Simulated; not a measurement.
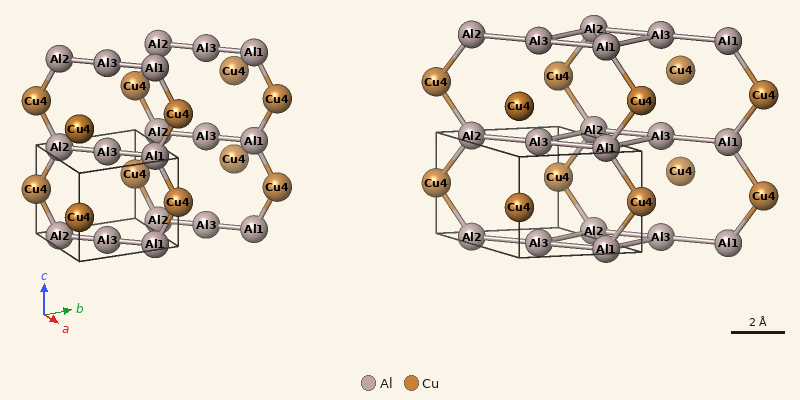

Two geometries of solid Al$_{3}$Cu (a generated structure, set up in Cmmm) (coarse preliminary run), drawn at one scale. One is the start of a relaxation, the other its converged end. A ball-and-stick model of the cell of the calculation, repeated 1 × 2 × 2 with one cell outlined, seen slightly off an axis.

Computed with DFT PBE, scalar-relativistic, plane waves, PAW. Set-up: plane-wave cutoff 420 eV; k-point mesh 4 × 4 × 6; occupations gaussian; smearing width 0.1 eV; no spin polarisation; cell and atoms relaxed; force threshold 0.04 eV/Å; at most 70 steps.

### Which one is relaxed?

The right one is the relaxed one. The energy falls by 2974 meV per atom in 15 accepted moves (19 points after the start). Largest force component: 5.4 eV/Å at the start, 0.0018 eV/Å at the end. Pressure: 78.59 GPa at the start and 0.06 GPa at the end. The line search rejected the trial steps at points 10, 12 of the run, counted from 0. At 2 points the geometry stayed and the basis and grid were re-selected for the new cell (energy shift of 118 meV per atom at most each time). The largest moves relative to the cell, 0.075 Å, are those of Al1 and Al2. Al1 goes along [−1 −1 0]. Cu stays in place. The drawn cell changes as follows: a = b 4.372 → 4.754 Å (+8.7 %), c 3.514 → 4.020 Å (+14.4 %), γ 97.6° → 57.9°; the volume changes by +15.6 %. Among the contacts that change: Al1–Al2 1.882 → 2.870 Å, Al1–Al2 (another image) 3.438 → 2.638 Å, Al1–Al3 1.938 → 2.725 Å, Al1–Al3 (another image) 3.422 → 2.712 Å. Bond angles that change, for instance: Al1–Cu4–Al1 123.7° → 109.0°, Cu4–Al1–Cu4 123.7° → 109.0°, Al1–Cu4–Al2 56.3° → 71.0°. The space group stays Cmmm (No. 65).

Time and hardware: the PBE cell relaxation behind this (4 atoms in its input) took 53 s on one thread of Arm Neoverse V2, with a peak memory of 0.35 GiB. The command was `dft run input.yaml --threads 1 --pin off --max-ram 2560MiB --backend cpu --events-out ev --progress --plain --runs-dir out`. The host was shared, and the program was a development build.
